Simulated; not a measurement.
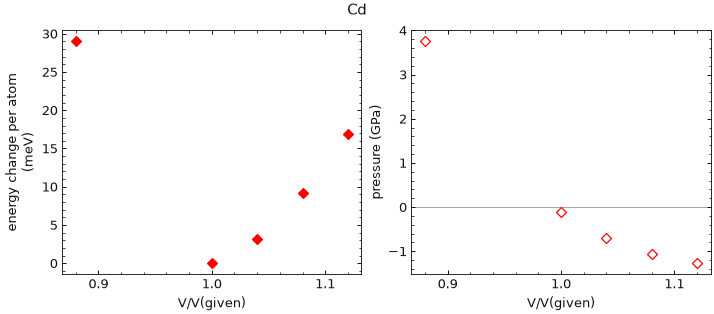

The picture above shows the energy change per atom and pressure against V/V(given) for Cd, space group Fm-3m (No. 225).

The given structure:
```
CELL_PARAMETERS angstrom
0.00000 2.36516 2.36516
2.36516 0.00000 2.36516
2.36516 2.36516 0.00000
ATOMIC_POSITIONS crystal
Cd 0.00000 0.00000 0.00000
```

Method: plane-wave DFT, scalar-relativistic PAW made under PBE with cores redone for the functional, no dispersion; the given relaxed cell is scaled uniformly, energy at zero smearing counts from the unscaled cell, pressure at the given Fermi-Dirac smearing is positive in compression. Level: BLYP, no spin polarisation.

```tsv
setting	value
wave cutoff	420 eV
smearing width	0.1 eV
k mesh	13×13×13
```

V(given) is 26.46 Å³/atom.

The points at V/V(given) 0.92 and 0.96 are left out of the plot. What values does the calculation give there?

| V/V(given) | energy change per atom (meV) | pressure (GPa) |
| --- | --- | --- |
| 0.92 | 10.31 | 2.03 |
| 0.96 | 1.56 | 0.78 |

Time and hardware: 7 timed runs behind this (BLYP equation of state) needed 1.1 to 1.6 s of wall time each (median 1.3 s), on 2 threads of Arm Neoverse V1. The hosts were shared, so the times are rough. The program was a development build.
